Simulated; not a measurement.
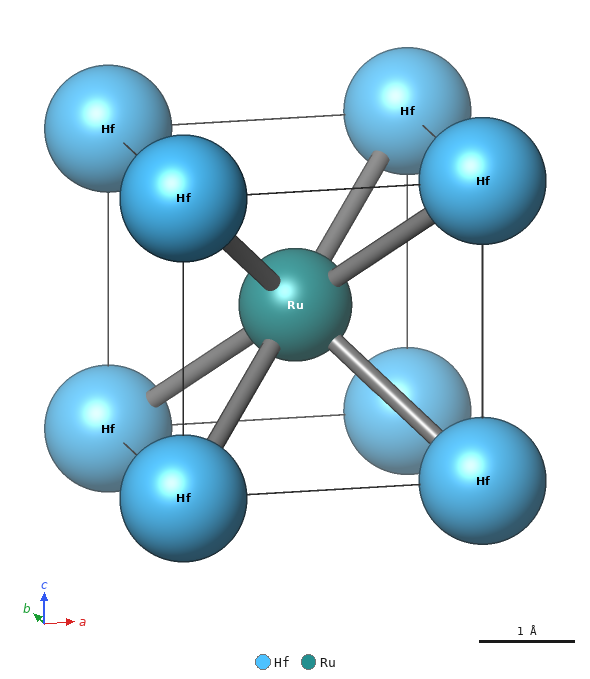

This is crystalline HfRu (built on the CsCl type). Style: ball-and-stick. Shown: the cell of the calculation, slightly off an axis.

All numbers below come from DFT PBE, scalar-relativistic, plane waves, PAW. Settings: plane-wave cutoff 420 eV; k-point mesh 10 × 10 × 10; occupations gaussian; smearing width 0.05 eV; no spin polarisation.

The variant: The cell is strained by +1.0 % along [0 1 1], −1.0 % along [0 1 −1], none along the third axis (volume 0.0 %), the atoms keeping their fractional coordinates. No relaxation follows.

Predict the response.

Answer. It costs 1.6 meV per atom. The pressure goes from 0.0 to 0.0 GPa. The principal stresses (compression positive) are 1.6 GPa along [0 1 −1], 0.1 GPa along a, −1.6 GPa along [0 1 1]. All forces vanish by symmetry. Both are metals. Some distances before and after: Hf–Ru 2.812 → 2.793 to 2.831 Å. The space group (tolerance 0.01 Å) goes from Pm-3m (No. 221) to Cmmm (No. 65).

Run times: of two timed runs behind this (PBE single point; inputs of 2 atoms), the shorter took 1.8 s of wall time and the longer 5.3 s, on 2 threads of Arm Neoverse V1. The hosts were shared, so the times are rough. The program was a development build.
